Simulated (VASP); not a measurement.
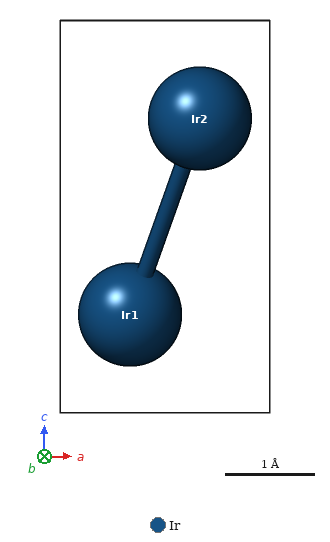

The structure as given in the input (ball-and-stick view of the cell of the calculation, along the b axis; atoms are numbered from 1 in the order of the input). Near neighbours in the crystal (not all of them lie inside the picture): Ir has 12 Ir at 2.71 to 2.72 Å.

**Ir: a changed input and its effect**

System: Ir (2 atoms in the cell).
Method of run 1: Kohn-Sham DFT of a periodic cell, PBEsol, VASP PAW PBE potentials, recommended, no spin polarisation (VASP 6.6.1).

INCAR, run 1:
```
PREC = Accurate ; ENCUT = 700
EDIFF = 1E-7 ; ISMEAR = 0
SIGMA = 0.1 ; LREAL = False
LASPH = True ; NELM = 80
ALGO = Fast ; ISIF = 2
LWAVE = False ; LCHARG = True
GGA = PS ; LELF = True
LVHAR = True ; NBANDS = 16
```

KPOINTS, run 1:
```
regular mesh
0
Gamma
  18 18 10
```

POSCAR, run 1:
```
Ir
1.0
    2.7214100000      0.0000000000      0.0000000000
   -1.3607100000      2.3568100000      0.0000000000
    0.0000000000      0.0000000000      4.4120300000
Ir
2
Direct
    0.3333300000      0.6666700000      0.2500000000
    0.6666700000      0.3333300000      0.7500000000
```

Launched with:
```bash
cat potpaw_PBE.64/Ir/POTCAR > POTCAR
mpirun -np 1 vasp_std > vasp.out
```

Hardware: 1 thread of Intel Xeon @ 2.50GHz (Skylake/Cascade Lake), 192 GiB of memory available, shared host.

OSZICAR and lines of OUTCAR (run 1):
```
N       E                     dE             d eps       ncg     rms          rms(c)
DAV:   1     0.164182979030E+03    0.16418E+03   -0.10212E+04 17472   0.144E+03
DAV:   2    -0.161634635328E+02   -0.18035E+03   -0.16188E+03 17472   0.338E+02
DAV:   3    -0.206774480590E+02   -0.45140E+01   -0.44414E+01 23704   0.647E+01
DAV:   4    -0.207265903555E+02   -0.49142E-01   -0.49125E-01 20040   0.553E+00
DAV:   5    -0.207279190131E+02   -0.13287E-02   -0.13286E-02 24216   0.956E-01    0.229E+01
RMM:   6    -0.196872963193E+02    0.10406E+01   -0.11394E+00 17602   0.117E+01    0.890E+00
RMM:   7    -0.194991243971E+02    0.18817E+00   -0.60822E-01 18309   0.593E+00    0.213E+00
RMM:   8    -0.195015325806E+02   -0.24082E-02   -0.76433E-02 20415   0.303E+00    0.185E+00
RMM:   9    -0.194998051038E+02    0.17275E-02   -0.16695E-02 20639   0.942E-01    0.106E+00
RMM:  10    -0.194923202366E+02    0.74849E-02   -0.17460E-02 18441   0.178E+00    0.613E-01
RMM:  11    -0.194926504063E+02   -0.33017E-03   -0.10602E-03 19693   0.348E-01    0.448E-01
RMM:  12    -0.194926661525E+02   -0.15746E-04   -0.34491E-04 21995   0.122E-01    0.364E-01
RMM:  13    -0.194926752194E+02   -0.90669E-05   -0.46748E-05 22275   0.482E-02    0.390E-01
RMM:  14    -0.194925866587E+02    0.88561E-04   -0.11320E-04 21437   0.114E-01    0.161E-01
RMM:  15    -0.194925533053E+02    0.33353E-04   -0.81359E-05 20535   0.805E-02    0.389E-02
RMM:  16    -0.194925512699E+02    0.20355E-05   -0.19061E-05 19967   0.334E-02    0.243E-02
RMM:  17    -0.194925500435E+02    0.12264E-05   -0.39698E-06 20368   0.182E-02    0.630E-03
RMM:  18    -0.194925502634E+02   -0.21992E-06   -0.14014E-06 19423   0.793E-03    0.158E-03
RMM:  19    -0.194925502972E+02   -0.33832E-07   -0.12924E-07 12112   0.311E-03
   1 F= -.19492550E+02 E0= -.19487523E+02  d E =-.100555E-01
[... from OUTCAR:]
  free energy    TOTEN  =       -19.49255030 eV
  energy without entropy =      -19.48249481  energy(sigma->0) =      -19.48752255
 E-fermi :  10.3749     XC(G=0): -14.1002     alpha+bet :-15.6993
  free  energy   TOTEN  =       -19.4925502972 eV
  energy  without entropy=      -19.4824948077  energy(sigma->0) =      -19.48752255
```

The input of run 2 differs as follows (lines with − go, lines with + come):
```diff
-PREC = Accurate ; ENCUT = 700
+PREC = Accurate ; ENCUT = 520
-ALGO = Fast ; ISIF = 2
+ALGO = Normal ; ISIF = 2
-GGA = PS ; LELF = True
-LVHAR = True ; NBANDS = 16
+METAGGA = R2SCAN ; LMIXTAU = True
+LELF = True ; LVHAR = True
+NBANDS = 16
```

What does this change do to the results?

The total energies belong to different methods, so their difference says nothing on which is more stable or more accurate. The pressure goes from −0.01 to 5.62 GPa. The functional changes from PBEsol to R2SCAN. The number of SCF iterations is the same. The plane waves at Γ go from 1206.0 to 780.0. On the same kind of shared host run 2 took about 2.4 times as long.

OSZICAR and lines of OUTCAR (run 2):
```
N       E                     dE             d eps       ncg     rms          rms(c)
DAV:   1     0.568459132002E+02    0.56846E+02   -0.88349E+03 17472   0.118E+03
DAV:   2    -0.105428553195E+03   -0.16227E+03   -0.14671E+03 17512   0.316E+02
DAV:   3    -0.109151975938E+03   -0.37234E+01   -0.36758E+01 23800   0.574E+01
DAV:   4    -0.109195699454E+03   -0.43724E-01   -0.43714E-01 20416   0.521E+00
DAV:   5    -0.109196989460E+03   -0.12900E-02   -0.12900E-02 24472   0.932E-01    0.230E+01
DAV:   6    -0.104601719921E+03    0.45953E+01   -0.21036E+00 21152   0.185E+01    0.952E+00
DAV:   7    -0.104055608617E+03    0.54611E+00   -0.60709E-01 23576   0.942E+00    0.177E+00
DAV:   8    -0.104916151744E+03   -0.86054E+00   -0.49470E-01 21944   0.874E+00    0.218E+00
DAV:   9    -0.104509520348E+03    0.40663E+00   -0.12776E-01 21752   0.487E+00    0.116E-01
DAV:  10    -0.104555768276E+03   -0.46248E-01   -0.11870E-02 19472   0.123E+00    0.376E-01
DAV:  11    -0.104554909317E+03    0.85896E-03   -0.17126E-03 23864   0.378E-01    0.248E-01
DAV:  12    -0.104555865187E+03   -0.95587E-03   -0.90297E-04 21624   0.259E-01    0.210E-01
DAV:  13    -0.104555327313E+03    0.53787E-03   -0.35781E-03 22696   0.773E-01    0.190E-01
DAV:  14    -0.104555648683E+03   -0.32137E-03   -0.26992E-04 20992   0.137E-01    0.128E-01
DAV:  15    -0.104555679484E+03   -0.30801E-04   -0.38222E-05 23768   0.619E-02    0.872E-02
DAV:  16    -0.104555662195E+03    0.17289E-04   -0.17176E-05 22416   0.534E-02    0.453E-02
DAV:  17    -0.104555669749E+03   -0.75542E-05   -0.11876E-05 21592   0.414E-02    0.130E-02
DAV:  18    -0.104555669993E+03   -0.24348E-06   -0.13594E-06 20456   0.126E-02    0.548E-03
DAV:  19    -0.104555670009E+03   -0.16116E-07   -0.59712E-07 22056   0.802E-03
   1 F= -.10455567E+03 E0= -.10455084E+03  d E =-.965447E-02
[... from OUTCAR:]
  free energy    TOTEN  =      -104.55567001 eV
  energy without entropy =     -104.54601554  energy(sigma->0) =     -104.55084277
 E-fermi :  10.3233     XC(G=0): -15.3354     alpha+bet :-15.6993
  free  energy   TOTEN  =      -104.5556700090 eV
  energy  without entropy=     -104.5460155352  energy(sigma->0) =     -104.55084277
```

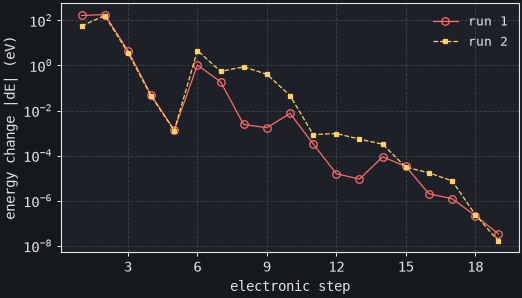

Convergence of the two runs: energy change |dE| against the electronic step. Run 1 takes 19 steps in all, and run 2 takes 19.

The two runs side by side:

```csv
quantity,run 1,run 2
outcome,converged,converged
free energy per atom (eV),−9.7463,−52.2778
"energy per atom, smearing taken to zero (eV)",−9.7438,−52.2754
gap on the mesh (eV),0.00,0.00
pressure (GPa),−0.01,5.62
largest force (eV/Å),0.000,0.000
SCF iterations,19,19
irreducible k-points,546,546
plane waves at Γ,1206,780
```

For both runs: Spin–orbit coupling is left out, which matters for Ir. For run 2: The cell is under a pressure of 5.6 GPa at this level, so it is not at its volume of zero pressure.

Wall times with 2 atoms in the input: PBEsol single point, 11 min; r2SCAN single point, 26 min. They ran on one MPI rank of Intel Xeon Platinum 8175M (Skylake/Cascade Lake). Each time covers all that its run computed. The machines were shared with other jobs, which can slow a run.
